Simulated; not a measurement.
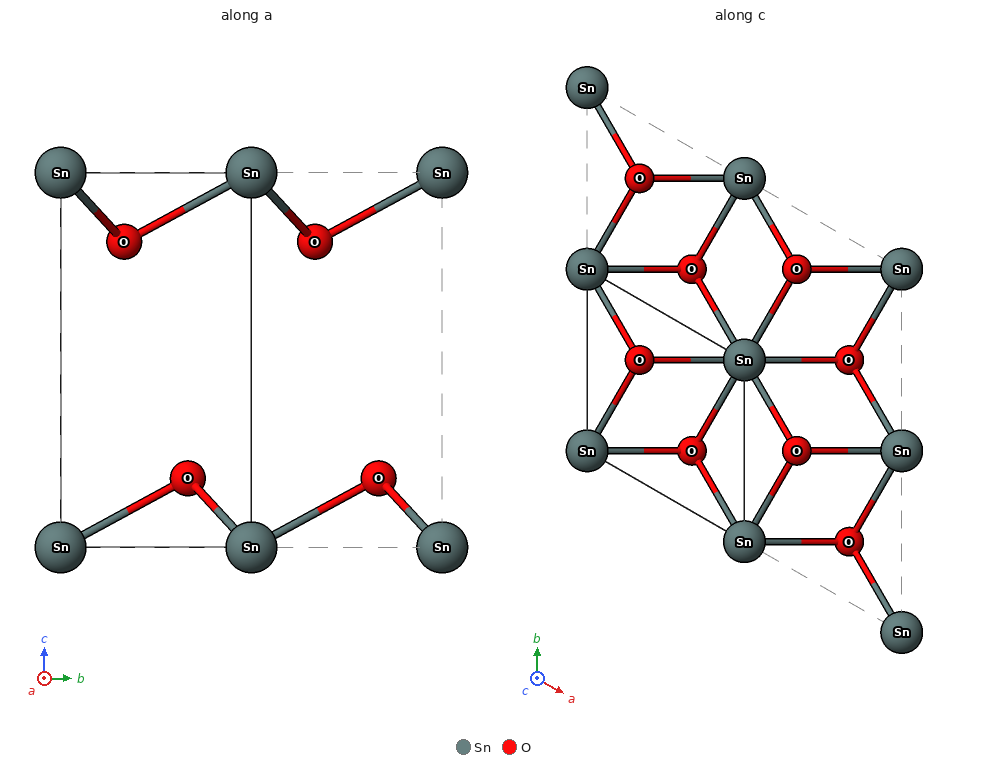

Ball-and-stick drawing of the structure, looking along the a axis and along the c axis. The drawing covers 2×2×1 cells, and the solid lines enclose one conventional unit cell.

SnO₂, space group P-3m1 (No. 164), a = 3.23 Å, b = 3.23 Å, c = 5.49 Å, α = 90.00°, β = 90.00°, γ = 120.00°.

Electronic-structure method: DFT PBE, scalar-relativistic, plane waves, PAW. Parameters: a basis cut at 420 eV, k-points on a 12×12×6 grid, Gaussian smearing of 0.02 eV, no spin polarisation.

Classify it as metallic or gapped, with the value.

Answer. A semiconductor at this level, with a gap of 2.30 eV on the k-mesh (the true edges may lie between mesh points, so the gap can be somewhat smaller).

The initial geometry was a random cell made by a generator, so it need not be a real form of the compound. Earlier steps of the study, as a rule a relaxation of our own, may have changed the cell and positions, so they can lie some per cent off the listed ones. The program was used for an electronic-structure calculation on it.

Timing: a run of the calculation behind this (3 atoms in its input, 2 SCF iterations) took 3.4 s of wall time on one thread of Arm Neoverse V2, with a peak memory of 0.33 GiB. The host was shared, and the program was a development build.
